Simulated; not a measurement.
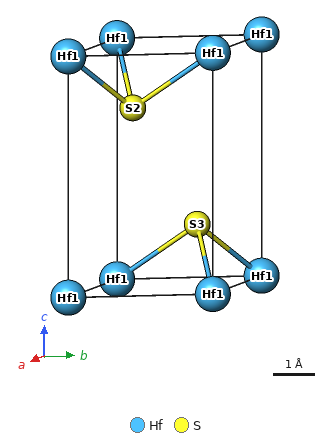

Figure 1. The starting structure (ball-and-stick view of the cell of the calculation, seen slightly off an axis; atoms are numbered from 1 in the order of the input). Near neighbours in the crystal (not all of them lie inside the picture): Hf has 6 S at 2.53 Å; S has 3 Hf at 2.53 Å.

# Run report: HfS₂, geometry relaxation

The run: geometry relaxation of HfS₂ (P-3m1, 3 atoms in the cell). Method and program: DFT, PBEsol, all-electron LAPW, scalar-relativistic, no spin polarisation.

It belongs to a series of runs on one base structure; here: cell and atoms relaxed, LAPW. Figures and captions count atoms from 1; the log counts them from 0 in places.

### The input
```yaml
crystal:
  lattice:
    - [3.5935209338, 0.0, 0.0]
    - [-1.7967604669, 3.1120804177, 0.0]
    - [0.0, 0.0, 5.9459569736]
  atoms:
    - { symbol: Hf, position: [0.0, 0.0, 0.0] }
    - { symbol: S, position: [0.6666666667, 0.3333333333, 0.7563283161] }
    - { symbol: S, position: [0.3333333333, 0.6666666667, 0.2436716839] }
kpoints:
  mp_grid: { grid: [8, 8, 4] }
scf:
  occupations: { method: fermi_dirac, width: 0.02 }
hamiltonian:
  xc: pbesol
  pseudopotentials: { kind: all_electron, lapw: { basis_error: 0.0005 } }
output:
  forces: true
  stress: true
  eigenvalues: true
relax:
  f_tol: 0.005
  max_steps: 12
  cell: {}
```

Hardware: 1 thread of Intel Xeon (Granite Rapids), 64 GiB of memory available, shared host.

Launch command:
```bash
dft run input.yaml --threads 1 --pin off --max-ram 3072MiB --backend cpu --events-out ev --progress --plain --runs-dir out
```

### Log
```
The last accepted step is kept in [file] (removed where the run ends without a failure and the disk answers)
LAPW: plane waves up to 8.908 Å⁻¹, error target 5.0e-4 eV per atom; small_component_spin mean_spin; S in spheres of 1.046 Å, 14 of its electrons in bands, Dirac shells []; Hf in spheres of 1.408 Å, 42 of its electrons in bands, Dirac shells [] (how accurate: hamiltonian.pseudopotentials.lapw.basis_error, Limitations)
Engine: dft, x86_64-unknown-linux-gnu
Pseudopotentials: kind: all_electron
Pseudopotential: Hf, LAPW, valence charge 42, lapw/all_electron/scalar/gaussian/Hf, Koelling and Harmon's equation, gaussian nucleus
Pseudopotential: S, LAPW, valence charge 14, lapw/all_electron/scalar/gaussian/S, Koelling and Harmon's equation, gaussian nucleus
Functional definition: PBEsol
  exchange = pbesol_x
  correlation = pbesol_c
Crystal: 3 atoms, lattice volume = 66.496 Å³
Basis set: ecut = 302.3391387883873 eV, 785 PW (Γ), exchange–correlation at level 2
Bands: 42, of which v1, the nominal top of the filled ones, is band 35 counted from 1 (34 counted from 0)
Symmetry: 12 space group operations
Space group: P-3m1 (ITA 164), of the structure as read, at distance tolerance 4.1e-5 Å
k-points: 35 of 256
Non-local potential: Hf, projectors of the file, none
Non-local potential: S, projectors of the file, none
Initial density: superposition of atomic densities (chi_scale 0.1, normalization cell, long waves kept (reshape's long-wave potential 0.17 eV rms))
Initial wavefunctions: plane waves of lowest kinetic energy (no species holds an atomic orbital)
Functional: x = pbesol(κ = 0.804, μ = 0.12345679012345678), c = pbesol(β = 0.046)
iter 1 solved again at ethr=3.01e-3 eV; its pass at ethr=1.00e-1 eV (dr2=2.11e0 eV) is discarded
SCF iter   1: F=—  HF=-431823.523917 eV  |F-HF|=—  |Δ(HF+E_count)|=         —  Δρ=4.66e-2  dr2=2.11e0  ethr=3.01e-3  ⟨swp⟩=2.0  Hψ=9598  notcnv=0
preconditioner: auto → Resta (q_TF=auto, 2.752 Å⁻¹)  ε∞=3.7  [insulator: Δε(μ)=1.817 eV  Ē_g=16.504 eV  σ=0.020 eV  W_gap=1.00  n_scr=22 (ndim 8)  ℏωp=27.3 eV  f_vac=0.169  D(μ)=0.00/eV (n_scr^D=0)  ε∞_Penn≈3.7]
SCF iter   2: F=—  HF=-431822.815418 eV  |F-HF|=—  |Δ(HF+E_count)|=   7.08e-1  Δρ=1.87e-2  dr2=3.41e-1  ethr=3.01e-3  ⟨swp⟩=2.7  Hψ=4371  notcnv=0
SCF iter   3: F=—  HF=-431822.749804 eV  |F-HF|=—  |Δ(HF+E_count)|=   6.56e-2  Δρ=1.12e-2  dr2=1.08e-1  ethr=4.87e-4  ⟨swp⟩=2.9  Hψ=4492  notcnv=0
SCF iter   4: F=—  HF=-431822.729411 eV  |F-HF|=—  |Δ(HF+E_count)|=         —  Δρ=3.88e-3  dr2=1.13e-2  ethr=1.55e-4  ⟨swp⟩=2.0  Hψ=4445  notcnv=0
the basis was enlarged: its passes take 303.8 KiB over the memory plan, 1 of 1 planned eigensolver slots
SCF iter   5: F=—  HF=-431822.723578 eV  |F-HF|=—  |Δ(HF+E_count)|=   5.83e-3  Δρ=1.30e-3  dr2=1.21e-3  ethr=1.62e-5  ⟨swp⟩=2.0  Hψ=4445  notcnv=0
iter 6 solved again at ethr=1.48e-7 eV; its pass at ethr=1.73e-6 eV (dr2=1.04e-4 eV) is discarded
SCF iter   6: F=—  HF=-431822.724257 eV  |F-HF|=—  |Δ(HF+E_count)|=   6.80e-4  Δρ=3.83e-4  dr2=1.04e-4  ethr=1.48e-7  ⟨swp⟩=2.0  Hψ=7243  notcnv=0
SCF iter   7: F=—  HF=-431822.724411 eV  |F-HF|=—  |Δ(HF+E_count)|=   1.54e-4  Δρ=8.33e-5  dr2=7.32e-6  ethr=1.48e-7  ⟨swp⟩=3.0  Hψ=4405  notcnv=0
SCF iter   8: F=—  HF=-431822.724426 eV  |F-HF|=—  |Δ(HF+E_count)|=   1.46e-5  Δρ=2.02e-5  dr2=4.22e-7  ethr=1.05e-8  ⟨swp⟩=3.0  Hψ=4478  notcnv=0
SCF iter   9: F=-431822.724427 eV  HF=-431822.724427 eV  |F-HF|=4.07e-8  |Δ(HF+E_count)|=   1.01e-6  Δρ=5.70e-6  dr2=3.41e-8  ethr=6.02e-10  ⟨swp⟩=3.0  Hψ=4452  notcnv=0
SCF 1 converged in 9 iterations: F = -431822.724427 eV  dr2 = 3.41e-8
relax step   1: F+E_penalty+E_count = -431822.72442672 eV  Δ(F+E_penalty+E_count) = +0.000e0 eV  max|allowed force component| = 2.388e-3 eV/Å  Δτ_max = 0.0000 Å  P = +0.033 GPa  Ω = 66.496 Å³  (9 SCF iters, accepted)
Initial density: handed on by an earlier stage of this run
Initial wavefunctions: those handed on with the density
iter 1 solved again at ethr=4.25e-11 eV; its pass at ethr=1.00e-1 eV (dr2=2.98e-8 eV) is discarded
SCF iter   1: F=—  HF=-431822.724427 eV  |F-HF|=—  |Δ(HF+E_count)|=         —  Δρ=5.21e-6  dr2=2.98e-8  ethr=4.25e-11  ⟨swp⟩=5.0  Hψ=7225  notcnv=0
preconditioner: auto → Resta (q_TF=auto, 2.752 Å⁻¹)  ε∞=4.6  [insulator: Δε(μ)=0.932 eV  Ē_g=13.197 eV  σ=0.020 eV  W_gap=1.00  n_scr=22 (ndim 8)  ℏωp=24.9 eV  f_vac=0.195  D(μ)=0.00/eV (n_scr^D=0)  ε∞_Penn≈4.6]
SCF iter   2: F=-431822.724427 eV  HF=-431822.724427 eV  |F-HF|=2.76e-8  |Δ(HF+E_count)|=   8.50e-9  Δρ=3.72e-6  dr2=1.70e-8  ethr=4.25e-11  ⟨swp⟩=3.0  Hψ=4274  notcnv=0
SCF 2 converged in 2 iterations: F = -431822.724427 eV  dr2 = 1.70e-8
relax step   2: F+E_penalty+E_count = -431822.72442673 eV  Δ(F+E_penalty+E_count) = -7.567e-9 eV  max|allowed force component| = 2.414e-3 eV/Å  Δτ_max = 0.0000 Å  P = +0.033 GPa  Ω = 66.496 Å³  stress off target by 3.93e-2 GPa  SCF on the basis re-selected at this cell (its energy is not comparable with the rows above)  (2 SCF iters)
```

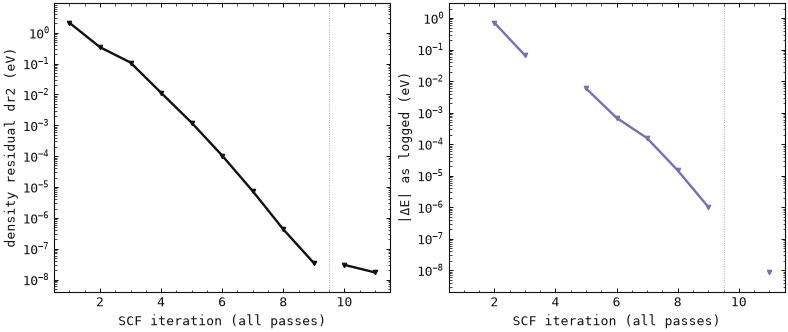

Figure 2. Convergence of the self-consistent field: density residual dr2 and size of the energy change against the SCF iteration. The dotted lines part the SCF passes of the relaxation: geometry steps, rejected trials and re-solves on a re-selected basis. The passes take 9 and 2 iterations.

```
basis re-selected at this cell: Δ(F+E_penalty+E_count) = -7.567e-9 eV, ΔP = +0.000 GPa vs the last step (what re-selecting the basis moved, after the strain that the cell walked since its last selection, with what the two solves' SCF thresholds leave and, on support functions, any second-order correction that the steps lacked; it is no measure of the basis error at this ecutwfc). This SCF's stress stands 3.93e-2 GPa from its target on what of the cell is left free (relax.cell.stress_tol is 5.00e-2 GPa) and its largest allowed force component is 2.41e-3 eV/Å (relax.f_tol is 5.00e-3 eV/Å): within both
SCF converged after 2 iterations
Free energy (F): -431822.724427 eV
Harris-Foulkes:  -431822.724427 eV  (|F-HF|=2.76e-8)
Internal energy: -431822.724427 eV  (E = F + TS)
E sigma→0 (E₀):  -431822.724427 eV
Fermi energy:    10.118511 eV
--- Per-component energies (eV) ---
  E_band       = -6730.580433
  E_kinetic    = 478088.054249
  E_xc         = -9652.023900
  E_electrostatic = -900258.754776  (all electrons and nuclei)
  E_smearing   = -0.000000  (= −TS)
  E_closure    = 0.000000  (closes the sum)
  E_atoms      = -431801.364834  (free atoms, spherical and without spin; not in F)
  Σ components = -431822.724427   (vs F -431822.724427, Δ=0.00e0)
  Basis errors (estimates in eV, not in F): energy 2.5e-4 per atom: plane waves 2.3e-4 (1.4e-4 summed), levels above the bands 7.0e-163, relativity 2.2e-8, radial functions 2.0e-5, core shells 4.5e-8; eigenvalues (radial functions only) 6.5e-7; not estimated: angular momenta, meshes, grids; target (lapw.basis_error) 5.0e-4; muffin-tin radii S 1.046 Å, Hf 1.408 Å
--- Forces (eV/Å), atoms counted from 1 ---
  atom   1  Hf     0.00000000     0.00000000     0.00000000
  atom   2  S      0.00000000    -0.00000000    -0.00241430
  atom   3  S      0.00000000     0.00000000     0.00241430
  max |Σ_I F_I| component: 9.25e-18 eV/Å
--- Stress (GPa, compression-positive) ---
        0.039275       0.000000       0.000000
        0.000000       0.039275      -0.000000
        0.000000       0.000000       0.020762
  P = ⅓ Tr σ = 0.0331 GPa (0.331 kbar)
--- Band table (eV; the first three rows and the last of 35) ---
  k-point 0: bands = ["-363.4000", "-363.4000", "-363.3980", "-194.4154", "-194.4154", "-191.4980", "-191.4980", "-191.4966", "-191.4721", "-191.4721", "-139.4649", "-139.4649", "-139.4646", "-139.4646", "-139.4646", "-139.4646", "-52.2336", "-20.9384", "-20.8178", "-20.8178", "-3.5336", "-2.4110", "-2.2097", "-2.1908", "-2.1908", "-2.1798", "-2.1798", "-2.1685", "-1.5589", "4.7637", "6.8682", "6.8682", "9.6117", "9.6449", "9.6449", "11.5851", "11.5851", "12.1435", "15.0895", "15.0936", "15.0936", "15.3670"]
  k-point 1: bands = ["-363.4000", "-363.4000", "-363.3980", "-194.4154", "-194.4154", "-191.4980", "-191.4980", "-191.4966", "-191.4721", "-191.4721", "-139.4649", "-139.4649", "-139.4646", "-139.4646", "-139.4646", "-139.4646", "-52.2336", "-20.9385", "-20.8178", "-20.8178", "-3.4367", "-2.4511", "-2.2097", "-2.1908", "-2.1908", "-2.1798", "-2.1798", "-2.1685", "-1.6985", "5.2086", "6.8856", "6.8856", "8.7288", "9.5834", "9.5834", "11.5655", "11.5655", "12.3828", "15.2874", "15.2874", "15.5102", "15.9143"]
  k-point 2: bands = ["-363.4000", "-363.4000", "-363.3980", "-194.4154", "-194.4154", "-191.4980", "-191.4980", "-191.4966", "-191.4721", "-191.4721", "-139.4649", "-139.4649", "-139.4646", "-139.4646", "-139.4646", "-139.4646", "-52.2336", "-20.9386", "-20.8178", "-20.8178", "-3.3140", "-2.5206", "-2.2097", "-2.1908", "-2.1908", "-2.1798", "-2.1798", "-2.1685", "-1.8298", "5.8618", "6.9035", "6.9035", "7.7765", "9.5231", "9.5231", "11.5457", "11.5457", "12.4895", "15.4999", "15.4999", "15.7667", "16.9820"]
  k-point 34: bands = ["-363.4000", "-363.4000", "-363.3980", "-194.4154", "-194.4154", "-191.4980", "-191.4980", "-191.4966", "-191.4721", "-191.4721", "-139.4649", "-139.4649", "-139.4646", "-139.4646", "-139.4646", "-139.4646", "-52.2251", "-20.9976", "-20.9375", "-20.8897", "-2.3300", "-2.3060", "-2.1972", "-2.1962", "-2.1905", "-2.1862", "-2.1734", "-1.8662", "-1.6353", "5.3303", "5.9028", "6.4535", "7.2790", "7.6949", "8.0440", "12.0226", "13.1005", "13.2671", "15.3788", "16.5168", "17.2394", "17.8047"]
--- Relaxed structure (1 steps of the walk, 1 accepted, 1 SCFs on fresh bases) ---
  F+E_penalty+E_count = -431822.72442673 eV   max|allowed force component| = 2.414e-3 eV/Å   (the final SCF, on the basis selected at the relaxed cell)
  cell:  # Å, volume = 66.4956 Å³
    - [3.593520933798858, 0.0, 0.0]
    - [-1.796760466899429, 3.112080417700989, 0.0]
    - [0.0, 0.0, 5.9459569736]
  atoms:
    - { symbol: Hf, position: [0.0, 0.0, 0.0] }
    - { symbol: S, position: [0.6666666666666666, 0.3333333333333333, 0.7563283161000001] }
    - { symbol: S, position: [0.3333333333333333, 0.6666666666666666, 0.24367168390000005] }
```

### Trajectory as extended XYZ (Å, eV, eV/Å), 2 frames, from step=1 to step=2
```
3
Lattice="3.5935 0.0000 0.0000 -1.7968 3.1121 0.0000 0.0000 0.0000 5.9460" Properties=species:S:1:pos:R:3:forces:R:3 step=1 energy=-431822.72443 pressure_GPa=0.03
Hf    0.0000    0.0000    0.0000    0.0000   0.0000   0.0000
S     1.7968    1.0374    4.4971    0.0000   0.0000  -0.0024
S     0.0000    2.0747    1.4489    0.0000   0.0000   0.0024
3
Lattice="3.5935 0.0000 0.0000 -1.7968 3.1121 0.0000 0.0000 0.0000 5.9460" Properties=species:S:1:pos:R:3:forces:R:3 step=2 energy=-431822.72443 pressure_GPa=0.03
Hf    0.0000    0.0000    0.0000    0.0000   0.0000   0.0000
S     1.7968    1.0374    4.4971    0.0000   0.0000  -0.0024
S     0.0000    2.0747    1.4489    0.0000   0.0000   0.0024
```

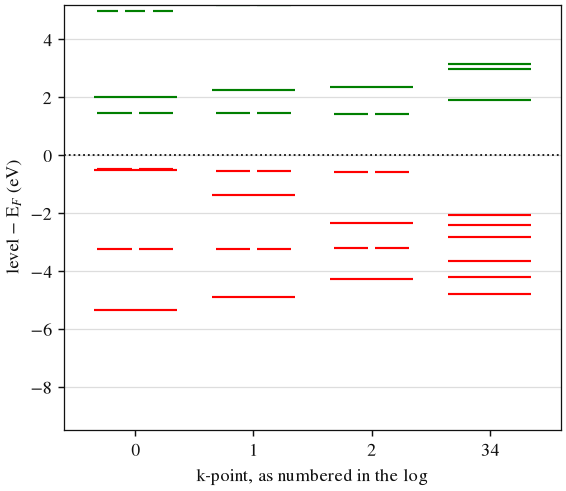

Figure 3. Kohn–Sham levels near the Fermi level (dotted) at the few k-points that the log prints; levels within 0.02 eV of each other stand side by side. Among these points the highest filled and lowest empty levels are 1.90 eV apart; the gap on the full mesh, 0.93 eV, has an edge at a point that isn't printed.

### Summary

```json
{"quantity": "outcome", "value": "converged"}
{"quantity": "space group (tolerance 0.01 Å)", "value": "P-3m1 (164)"}
{"quantity": "electrons in bands (core shells apart)", "value": "70"}
{"quantity": "free energy", "value": "−431822.7244 eV"}
{"quantity": "Fermi energy", "value": "10.119 eV"}
{"quantity": "gap on the k-point mesh", "value": "0.93 eV"}
{"quantity": "pressure", "value": "0.03 GPa"}
{"quantity": "final volume", "value": "66.50 Å³"}
{"quantity": "largest force (length of the vector) at the end", "value": "0.002 eV/Å"}
{"quantity": "final cell", "value": "a = 3.594 Å, b = 3.594 Å, c = 5.946 Å, α = 90.00°, β = 90.00°, γ = 120.00°"}
{"quantity": "wall time", "value": "21 s"}
{"quantity": "peak memory", "value": "0.49 GiB"}
```

### Remarks

Spin–orbit coupling is left out, which matters for Hf.
